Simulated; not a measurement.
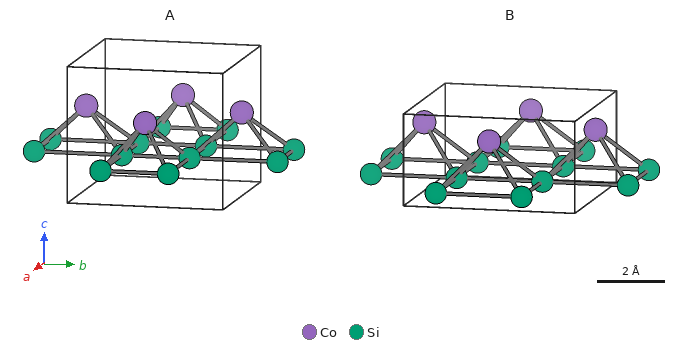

Two geometries of crystalline CoSi2 (a generated structure, set up in P4mm) (coarse preliminary run), drawn at one scale. One is the start of a relaxation, the other its converged end. Style: ball-and-stick. Shown: the cell of the calculation, slightly off an axis.

Theory: DFT PBE, scalar-relativistic, plane waves, PAW. (plane-wave cutoff 420 eV; k-point mesh 4 × 4 × 4; occupations gaussian; smearing width 0.1 eV; collinear spin; cell and atoms relaxed; force threshold 0.04 eV/Å; at most 70 steps)

**Which geometry has the lower energy?**

Structure B is the relaxed one. The largest moves relative to the cell, 0.37 Å, are those of Co atoms. Largest moves by element: Co 0.37 Å, Si 0.30 Å. The volume changes by −18.2 %, with a = b 4.800 → 5.287 Å (+10.2 %), c 4.155 → 2.800 Å (−32.6 %). Near-neighbour distances that change, for instance: Si–Si 4.155 → 2.800 Å, Co–Si 3.362 → 2.335 Å, Si–Si 2.953 → 3.739 Å, Si–Si 2.088 → 2.644 Å. New near contacts form: Co–Si (3.36 → 2.34 Å). Among the angles between lasting bonds that change: Si–Co–Si 79.3° → 68.9°, Si–Co–Si 58.8° → 69.0°, Co–Si–Si 129.6° → 124.5°. The space group (tolerance 0.01 Å) goes from P4mm (No. 99) to P4/mmm (No. 123). Over 10 accepted moves (12 points after the start) the energy falls by 1085 meV per atom. The largest force component goes from 4 to 0.0015 eV/Å. Pressure: 23.92 GPa at the start and 0.16 GPa at the end. The SCF was repeated twice at an unchanged geometry on a basis and grid sized afresh for the cell, which shifted the energy by 3.9 meV per atom at most. The program noted that the starting moments weren't kept. Cost: 81 s on 1 thread of AMD EPYC 9R45 96-Core Processor (Zen 5), on a shared host, peak memory 0.44 GiB.

Limits of the set-up: the k-point mesh may be coarse for a cell with partly filled bands.
